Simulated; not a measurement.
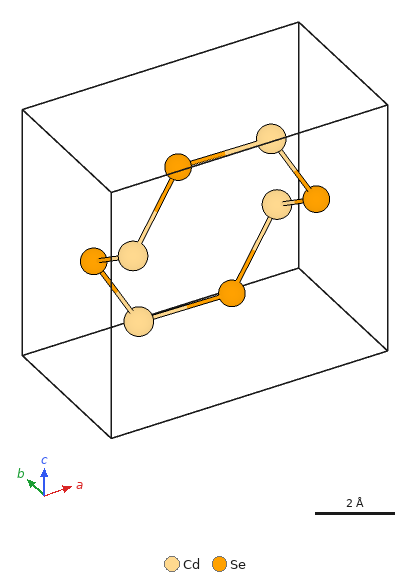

Normal modes of a crystal of CdSe (a generated structure), space group Pnma (No. 62), at the zone centre. A ball-and-stick model of the cell of the calculation, seen from a free direction.

The calculation used an electronic-structure code, DFT PBE, scalar-relativistic, plane waves, PAW. Set-up: plane-wave cutoff 420 eV; k-point mesh 4 × 6 × 4; occupations fixed; no spin polarisation.

Frequencies are those without the non-analytic (LO–TO) term.

> Which optical modes does it have, at what frequencies, and is it stable there?

The calculation's cell holds 8 atoms, so there are 21 optical modes, in 21 levels. The optical modes span 4A_g + 2A_u + 2B₁g + 4B₂g + 2B₃g + 3B₁u + 3B₃u + B₂u. No level is unstable.

| level | symmetry | frequency (cm⁻¹) | activity |
| --- | --- | --- | --- |
| 1 | A_g | 23 | Raman-active |
| 2 | A_u | 29 | silent |
| 3 | B₁g | 45 | Raman-active |
| 4 | B₂g | 47 | Raman-active |
| 5 | B₃g | 48 | Raman-active |
| 6 | A_g | 63 | Raman-active |
| 7 | B₁u | 72 | infrared-active |
| 8 | A_g | 109 | Raman-active |
| 9 | B₃u | 113 | infrared-active |
| 10 | B₂g | 122 | Raman-active |
| 11 | B₃u | 128 | infrared-active |
| 12 | B₁u | 142 | infrared-active |
| 13 | B₂g | 146 | Raman-active |
| 14 | B₂u | 154 | infrared-active |
| 15 | B₃g | 158 | Raman-active |
| 16 | A_u | 160 | silent |
| 17 | B₁g | 168 | Raman-active |
| 18 | B₁u | 179 | infrared-active |
| 19 | B₃u | 181 | infrared-active |
| 20 | B₂g | 192 | Raman-active |
| 21 | A_g | 204 | Raman-active |

The modes drawn as arrows, 6 of the levels:

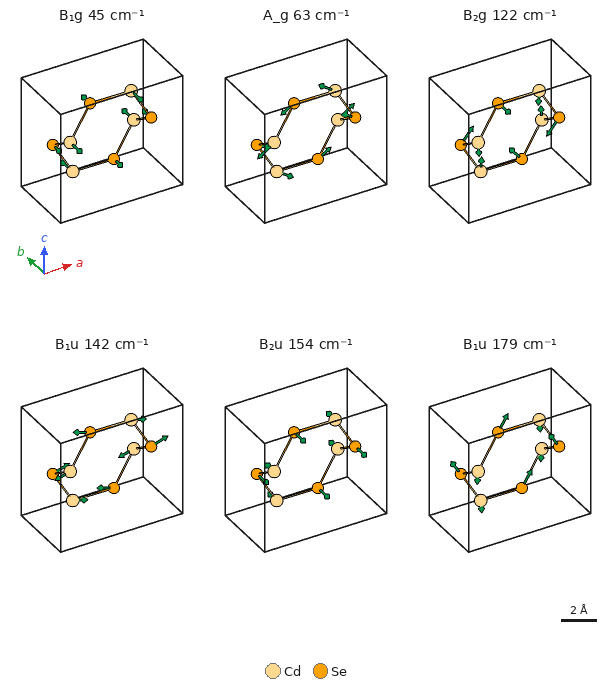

The PBE phonon run behind this took 13 min of wall time on 4 threads of Intel Xeon Platinum 8259CL (Skylake/Cascade Lake), with a peak memory of 4.8 GiB. Launch command: `dft run input.yaml --threads 4 --pin off --max-ram 8192MiB --backend cpu --events-out ev --progress --plain --runs-dir out`. The host was shared with other jobs. The program was a development build.
